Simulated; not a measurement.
**Co: a changed input and its effect**

System: Co (Pm-3m, 1 atom in the cell).
Method of run A: DFT, PBEsol, plane waves (420 eV) with PAW, scalar-relativistic, no spin polarisation.

Text and figures count atoms from 1; the logs count them from 0 in places.

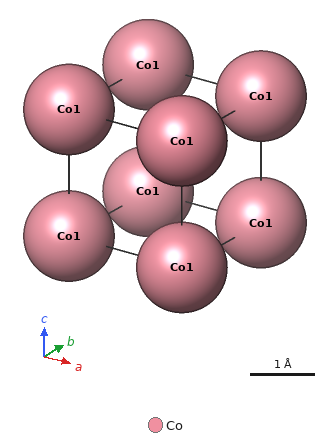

Figure 1. The structure (spheres-only view of the cell of the calculation, seen at an oblique angle; atoms are numbered from 1 in the order of the input).

## Input, run A
```yaml
crystal:
  lattice:
    - [2.1881732648, 0.0, 0.0]
    - [0.0, 2.1881732648, 0.0]
    - [0.0, 0.0, 2.1881732648]
  atoms:
    - { symbol: Co, position: [0.0, 0.0, 0.0] }
hamiltonian:
  xc: pbesol
  pseudopotentials:
    kind: paw
    paw:
      Co: "pseudopotentials/Co.paw"
basis:
  ecutwfc: 420
  fft_grid_basis: typed
kpoints:
  mp_grid: { grid: [16, 16, 16], shift: [0, 0, 0] }
magnetization:
  spin_polarized: false
scf:
  occupations: { method: fermi_dirac, width: 0.1 }
  lower_state_search: "off"
output:
  stress: true
```

Hardware: 2 threads of an Arm (aarch64) CPU, shared host.

## Output, shortened to warnings, some set-up lines, iterations and results (run A)
```
Warning: [file] the record states the generating functional pbe (its physics header spells it `PBE`), which answers neither for hamiltonian.xc's functional nor for the pbesol family's — results may be inconsistent (PPs are generated against a specific XC)
Basis set: ecut = 420 eV, 203 PW (Γ)
Symmetry: 48 space group operations
k-points: 165 of 4096
Initial density: superposition of atomic densities (neutral atoms: chi_scale 0, normalization atom), corrected by the library's trained network
[...]
SCF iter   1: F=—  HF=-5091.918760 eV  |F-HF|=—  |Δ(HF+E_count)|=         —  Δρ=3.34e-2  dr2=6.22e-2  ethr=1.77e-3  ⟨swp⟩=4.8  Hψ=10690  notcnv=0
SCF iter   2: F=—  HF=-5091.907127 eV  |F-HF|=—  |Δ(HF+E_count)|=   1.16e-2  Δρ=1.39e-2  dr2=1.22e-2  ethr=3.66e-4  ⟨swp⟩=2.0  Hψ=4020  notcnv=0
SCF iter   3: F=—  HF=-5091.904635 eV  |F-HF|=—  |Δ(HF+E_count)|=   2.49e-3  Δρ=1.19e-3  dr2=1.06e-4  ethr=7.20e-5  ⟨swp⟩=2.0  Hψ=2697  notcnv=0
SCF iter   4: F=—  HF=-5091.904605 eV  |F-HF|=—  |Δ(HF+E_count)|=   3.03e-5  Δρ=1.85e-4  dr2=5.48e-7  ethr=6.22e-7  ⟨swp⟩=2.4  Hψ=3485  notcnv=0
SCF iter   5: F=—  HF=-5091.904609 eV  |F-HF|=—  |Δ(HF+E_count)|=   4.09e-6  Δρ=1.82e-5  dr2=6.42e-9  ethr=3.22e-9  ⟨swp⟩=2.0  Hψ=2464  notcnv=0
SCF iter   6: F=-5091.904609 eV  HF=-5091.904609 eV  |F-HF|=7.82e-11  |Δ(HF+E_count)|=   2.23e-9  Δρ=2.46e-6  dr2=1.81e-10  ethr=3.78e-11  ⟨swp⟩=1.7  Hψ=6671  notcnv=0
SCF 1 converged in 6 iterations: F = -5091.904609 eV  dr2 = 1.81e-10
SCF converged after 6 iterations
Free energy (F): -5091.904609 eV
Harris-Foulkes:  -5091.904609 eV  (|F-HF|=7.82e-11)
Internal energy: -5091.824787 eV  (E = F + TS)
E sigma→0 (E₀):  -5091.864698 eV
Entropy (-TS):   -0.079822 eV (-79.822 meV/atom)
Fermi energy:    19.367004 eV
--- Per-component energies (eV) ---
  E_band       = -232.207755
  E_kinetic    = 459.576839
  E_local      = -2885.601988  (includes V_loc(G=0)·N_el)
  E_nonlocal   = 459.862172
  E_hartree    = 1217.155440
  E_xc         = -158.484207
  E_vxc        = -205.517653  (∫ρ·V_xc dr)
  E_paw        = -1486.516148  (= ΣΔE_a)
  E_vpaw       = -494.837461  (= ΣTr[D̂ρ^β])
  E_aug_tail   = 0.000068  (compensation charges beyond the density's cutoff)
  E_ewald      = -2698.005382
  E_core_change = 0.188419  (= ΣΔE_core)
  E_smearing   = -0.079822  (= −TS)
  E_closure    = -0.000000  (closes the sum)
  Σ components = -5091.904609   (vs F -5091.904609, Δ=0.00e0)
--- Stress (GPa, compression-positive) ---
       21.181245       0.000000       0.000000
       -0.000000      21.181245       0.000000
        0.000000       0.000000      21.181245
  P = ⅓ Tr σ = 21.1812 GPa (211.812 kbar)
```

The input of run B differs as follows (lines with − go, lines with + come):
```diff
-    - [2.1881732648, 0.0, 0.0]
-    - [0.0, 2.1881732648, 0.0]
-    - [0.0, 0.0, 2.1881732648]
+    - [2.3364604785, 0.0, 0.0]
+    - [0.0, 2.3364604785, 0.0]
+    - [0.0, 0.0, 2.3364604785]
```

What does this change do to the results?

With the same functional and potentials, run B lies 29.3 meV per atom higher. The pressure goes from 21.18 to −18.01 GPa. The volume per atom goes from 10.48 to 12.75 Å³. The number of SCF iterations is the same. The plane waves at Γ go from 203 to 251.

## Output, shortened to warnings, some set-up lines, iterations and results (run B)
```
Warning: [file] the record states the generating functional pbe (its physics header spells it `PBE`), which answers neither for hamiltonian.xc's functional nor for the pbesol family's — results may be inconsistent (PPs are generated against a specific XC)
Basis set: ecut = 420 eV, 251 PW (Γ)
Symmetry: 48 space group operations
k-points: 165 of 4096
Initial density: superposition of atomic densities (neutral atoms: chi_scale 0, normalization atom), corrected by the library's trained network
[...]
SCF iter   1: F=—  HF=-5091.885038 eV  |F-HF|=—  |Δ(HF+E_count)|=         —  Δρ=2.70e-2  dr2=5.16e-2  ethr=1.77e-3  ⟨swp⟩=5.1  Hψ=10816  notcnv=0
SCF iter   2: F=—  HF=-5091.877335 eV  |F-HF|=—  |Δ(HF+E_count)|=   7.70e-3  Δρ=1.20e-2  dr2=1.14e-2  ethr=3.03e-4  ⟨swp⟩=1.9  Hψ=3847  notcnv=0
SCF iter   3: F=—  HF=-5091.875364 eV  |F-HF|=—  |Δ(HF+E_count)|=   1.97e-3  Δρ=1.11e-3  dr2=1.18e-4  ethr=6.71e-5  ⟨swp⟩=1.3  Hψ=2283  notcnv=0
SCF iter   4: F=—  HF=-5091.875343 eV  |F-HF|=—  |Δ(HF+E_count)|=   2.12e-5  Δρ=1.26e-4  dr2=2.80e-7  ethr=6.92e-7  ⟨swp⟩=2.2  Hψ=3080  notcnv=0
SCF iter   5: F=—  HF=-5091.875346 eV  |F-HF|=—  |Δ(HF+E_count)|=   2.85e-6  Δρ=1.72e-5  dr2=5.96e-9  ethr=1.65e-9  ⟨swp⟩=2.1  Hψ=2993  notcnv=0
SCF iter   6: F=-5091.875346 eV  HF=-5091.875346 eV  |F-HF|=2.24e-10  |Δ(HF+E_count)|=   4.26e-9  Δρ=1.85e-6  dr2=1.49e-10  ethr=3.51e-11  ⟨swp⟩=2.0  Hψ=6719  notcnv=0
SCF 1 converged in 6 iterations: F = -5091.875346 eV  dr2 = 1.49e-10
SCF converged after 6 iterations
Free energy (F): -5091.875346 eV
Harris-Foulkes:  -5091.875346 eV  (|F-HF|=2.24e-10)
Internal energy: -5091.772479 eV  (E = F + TS)
E sigma→0 (E₀):  -5091.823912 eV
Entropy (-TS):   -0.102866 eV (-102.866 meV/atom)
Fermi energy:    15.026983 eV
--- Per-component energies (eV) ---
  E_band       = -298.400064
  E_kinetic    = 453.635529
  E_local      = -3156.299067  (includes V_loc(G=0)·N_el)
  E_nonlocal   = 458.841867
  E_hartree    = 1319.762915
  E_xc         = -156.334660
  E_vxc        = -202.638190  (∫ρ·V_xc dr)
  E_paw        = -1484.795424  (= ΣΔE_a)
  E_vpaw       = -491.465501  (= ΣTr[D̂ρ^β])
  E_aug_tail   = 0.000082  (compensation charges beyond the density's cutoff)
  E_ewald      = -2526.772141
  E_core_change = 0.188419  (= ΣΔE_core)
  E_smearing   = -0.102866  (= −TS)
  E_closure    = 0.000000  (closes the sum)
  Σ components = -5091.875346   (vs F -5091.875346, Δ=0.00e0)
--- Stress (GPa, compression-positive) ---
      -18.009874       0.000000       0.000000
        0.000000     -18.009874       0.000000
        0.000000       0.000000     -18.009874
  P = ⅓ Tr σ = -18.0099 GPa (-180.099 kbar)
```

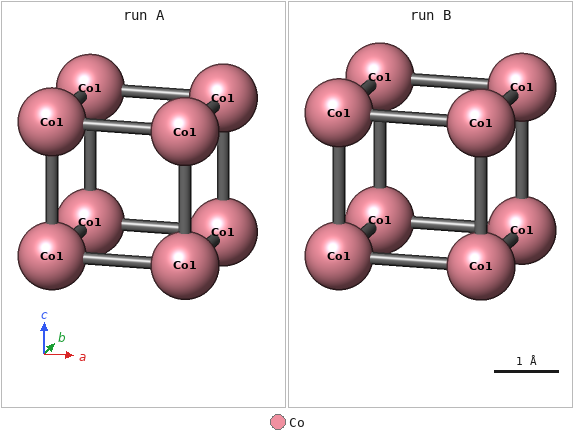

Figure 2. The two input geometries at one scale (ball-and-stick view of the cell of the calculation, seen slightly off an axis). The atoms keep their places relative to the cell (all moves are under 0.005 Å). Cell: a = b = c 2.188 → 2.336 Å (+6.8 %). Volume +21.7 %. Among the contacts that change: Co1–Co1 2.188 → 2.336 Å.

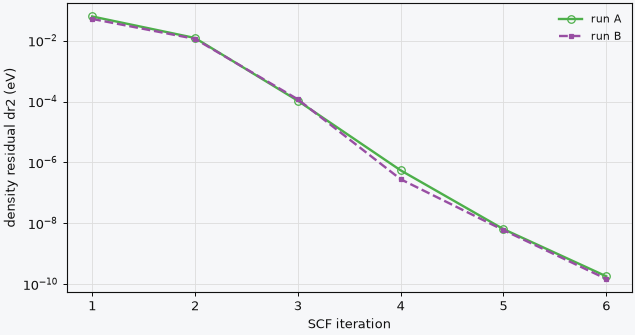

Figure 3. Convergence of the two runs: density residual dr2 against the SCF iteration. Run A takes 6 iterations in all, and run B takes 6.

## The two runs side by side

```csv
quantity,run A,run B
outcome,converged,converged
free energy per atom (eV),−5091.9046,−5091.8753
"energy per atom, smearing taken to zero (eV)",−5091.8647,−5091.8239
pressure (GPa),21.18,−18.01
volume per atom (Å³),10.48,12.75
SCF iterations,6,6
irreducible k-points,165,165
plane waves at Γ,203,251
wall time (shared host),0.76 s,0.82 s
```

For both runs: Warnings: the PAW datasets were made with another functional. The run has no spin polarisation, so a magnetic state may lie lower. For run A: The cell is under a pressure of 21 GPa at this level, so it is not at its volume of zero pressure. For run B: The cell is under a tension of 18.0 GPa at this level, so it is not at its volume of zero pressure.
